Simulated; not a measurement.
**Sb: 6 runs along one coordinate**

System: Sb (Pm-3m, 1 atom in the cell).
Method: DFT PBE, scalar-relativistic, plane waves, PAW, no spin polarisation.

The 6 runs differ only in the geometry, by an even scaling of the cell at fixed fractional positions. The structure was made by a generator, so it may or may not be a known phase.

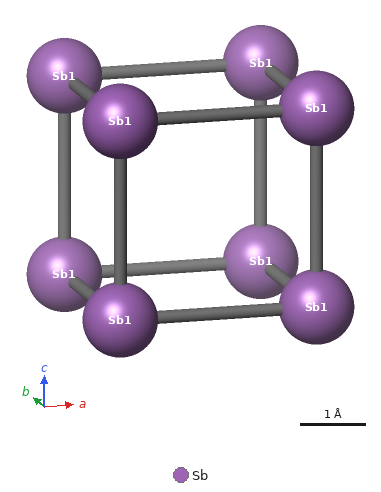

Figure 1. The structure of run 4 (ball-and-stick view of the cell of the calculation, seen slightly off an axis; atoms are numbered from 1 in the order of the input). An atom can appear more than once, as a periodic image.

### Input of run 4
```yaml
crystal:
  lattice:
    - [3.1403282357, 0.0, 0.0]
    - [0.0, 3.1403282357, 0.0]
    - [0.0, 0.0, 3.1403255826]
  atoms:
    - { symbol: Sb, position: [0.0, 0.0, 0.0] }
basis:
  ecutwfc: 420
kpoints:
  mp_grid: { grid: [18, 18, 18] }
hamiltonian:
  xc: pbe
scf:
  occupations: { method: gaussian, width: 0.1 }
output:
  forces: true
  stress: true
  eigenvalues: true
```

Command:
```bash
dft run input.yaml --threads 1 --pin off --max-ram 2560MiB --backend cpu --events-out ev --progress --plain --runs-dir out
```

Run 3 differs from it as follows:
```diff
-    - [3.1403282357, 0.0, 0.0]
-    - [0.0, 3.1403282357, 0.0]
-    - [0.0, 0.0, 3.1403255826]
+    - [3.0781270915, 0.0, 0.0]
+    - [0.0, 3.0781270915, 0.0]
+    - [0.0, 0.0, 3.078124491]
```

### Results, with one run withheld

| run | volume per atom (Å³) | free energy per atom, from the lowest run given (meV) | pressure (GPa) |
| --- | --- | --- | --- |
| 1 | 27.361 | 45.62 | 6.45 |
| 2 | 28.263 | 16.56 | 3.94 |
| 3 | 29.165 | ? | ? |
| 4 | 30.969 | 0.00 | −1.52 |
| 5 | 31.871 | 12.23 | −2.79 |
| 6 | 33.074 | 38.62 | −4.19 |

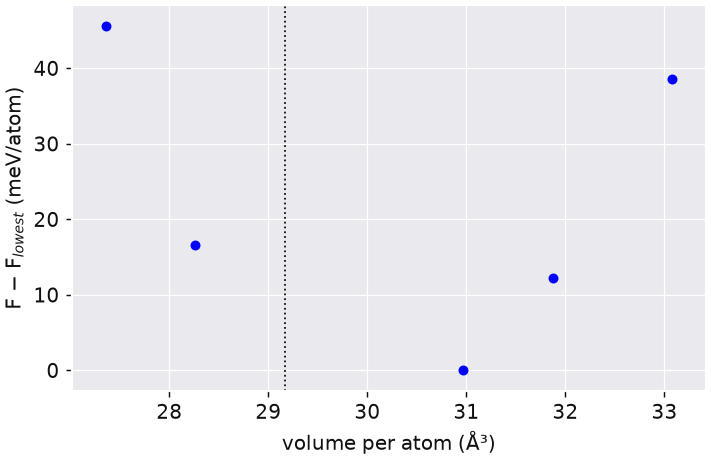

Figure 2. Free energy per atom of the runs given; the dotted line marks run 3.

Fit the runs given and predict run 3.

A cubic polynomial in V^(−2/3) (the Birch–Murnaghan form), fitted to the 5 runs given, misses them by at most 0.01 meV per atom. With x = V^(−2/3) − 0.10317 Å⁻², it reads F = −4.2871 − 530.25 x + 1.0816e+06 x² + 3.5081e+06 x³ (meV per atom). At run 3 it gives 0.59 meV per atom, and the run itself gives 0.54. The slope of the fit gives a pressure −dF/dV of 1.80 GPa there, and the run prints 1.81 GPa. The fit has its minimum at 30.069 Å³ per atom, where V d²F/dV² gives 54.9 GPa: the bulk modulus at this level, since symmetry fixes the shape and the positions.

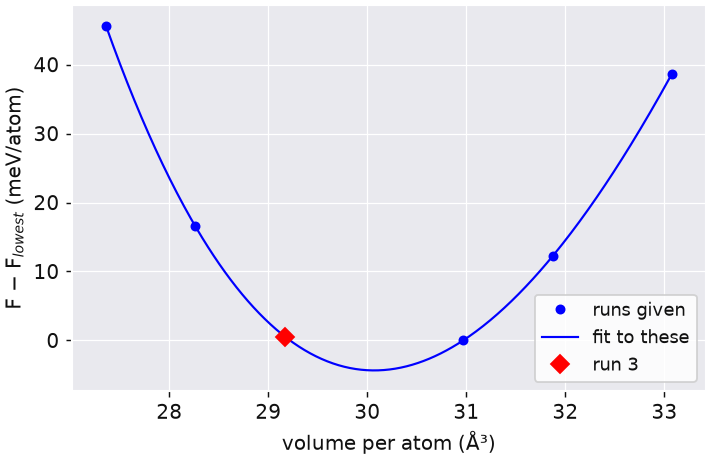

Figure 3. The fit and the withheld run.

### Output, shortened to warnings, some set-up lines, iterations and results (run 3)
```
Warning: crystal.lattice, of which some number shows no typed digit to judge by, misses the space group found at crystal.symmetry.tolerance 1.0e-5 by more than rounding, which is why this is a warning: the operation that it misses by the most changes a squared length by the fraction 1.69e-6, and from 1e-6 on that is taken for a strain and not for rounding. The run uses the lattice that is a …
Basis set: ecut = 420 eV, 587 PW (Γ), exchange–correlation on 48×48×48 points (8 copies of the dense FFT grid, shifted against one another)
Symmetry: 48 space group operations
k-points: 220 of 5832
Initial density: superposition of atomic densities (neutral atoms: chi_scale 0, normalization atom), corrected by the library's trained network
[...]
SCF iter   1: F=—  HF=-6484.437615 eV  |F-HF|=—  |Δ(HF+E_count)|=         —  Δρ=6.82e-4  dr2=4.59e-5  ethr=1.77e-3  ⟨swp⟩=5.1  Hψ=15524  notcnv=0
SCF iter   2: F=—  HF=-6484.436976 eV  |F-HF|=—  |Δ(HF+E_count)|=   6.39e-4  Δρ=3.29e-4  dr2=2.13e-5  ethr=3.06e-7  ⟨swp⟩=2.9  Hψ=6370  notcnv=0
SCF iter   3: F=—  HF=-6484.436984 eV  |F-HF|=—  |Δ(HF+E_count)|=   8.31e-6  Δρ=1.72e-4  dr2=4.39e-6  ethr=1.42e-7  ⟨swp⟩=2.2  Hψ=4055  notcnv=0
SCF iter   4: F=—  HF=-6484.436997 eV  |F-HF|=—  |Δ(HF+E_count)|=   1.29e-5  Δρ=5.22e-5  dr2=4.36e-7  ethr=2.92e-8  ⟨swp⟩=2.0  Hψ=4208  notcnv=0
SCF iter   5: F=-6484.436997 eV  HF=-6484.436997 eV  |F-HF|=1.25e-7  |Δ(HF+E_count)|=   8.03e-8  Δρ=2.52e-5  dr2=9.59e-8  ethr=2.91e-9  ⟨swp⟩=2.7  Hψ=4235  notcnv=0
SCF iter   6: F=-6484.436997 eV  HF=-6484.436997 eV  |F-HF|=1.03e-8  |Δ(HF+E_count)|=   6.40e-8  Δρ=7.70e-6  dr2=7.97e-9  ethr=6.39e-10  ⟨swp⟩=4.8  Hψ=11629  notcnv=0
SCF 1 converged in 6 iterations: F = -6484.436997 eV  dr2 = 7.97e-9
SCF converged after 6 iterations
Free energy (F): -6484.436997 eV
Harris-Foulkes:  -6484.436997 eV  (|F-HF|=1.03e-8)
Internal energy: -6484.434483 eV  (E = F + TS)
E sigma→0 (E₀):  -6484.435740 eV
Entropy (-TS):   -0.002514 eV (-2.514 meV/atom)
Fermi energy:    10.356139 eV
--- Per-component energies (eV) ---
  E_band       = -162.297402
  E_kinetic    = 206.958635
  E_local      = -1552.315238  (includes V_loc(G=0)·N_el)
  E_nonlocal   = 362.165085
  E_hartree    = 705.769400
  E_xc         = -138.513258
  E_vxc        = -96.352842  (∫ρ·V_xc dr)
  E_paw        = -4575.282643  (= ΣΔE_a)
  E_vpaw       = -494.287660  (= ΣTr[D̂ρ^β])
  E_aug_tail   = -0.000002  (compensation charges beyond the density's cutoff)
  E_ewald      = -1493.216463
  E_smearing   = -0.002514  (= −TS)
  E_closure    = -0.000000  (closes the sum)
  Σ components = -6484.436997   (vs F -6484.436997, Δ=0.00e0)
--- Forces (eV/Å), atoms counted from 1 ---
  atom   1  Sb    -0.00000000    -0.00000000     0.00000000
  max |Σ_I F_I| component: 2.47e-32 eV/Å
--- Stress (GPa, compression-positive) ---
        1.806430       0.000000       0.000000
        0.000000       1.806430       0.000000
        0.000000       0.000000       1.806430
  P = ⅓ Tr σ = 1.8064 GPa (18.064 kbar)
```

Warnings of the run: the structure was made exactly symmetric.

Timing: 6 timed runs behind this (PBE single point) took 7.1 to 8.1 s of wall time each (median 7.6 s), on one thread of Arm Neoverse N1. The hosts were shared, so the times are rough. The program was a development build.
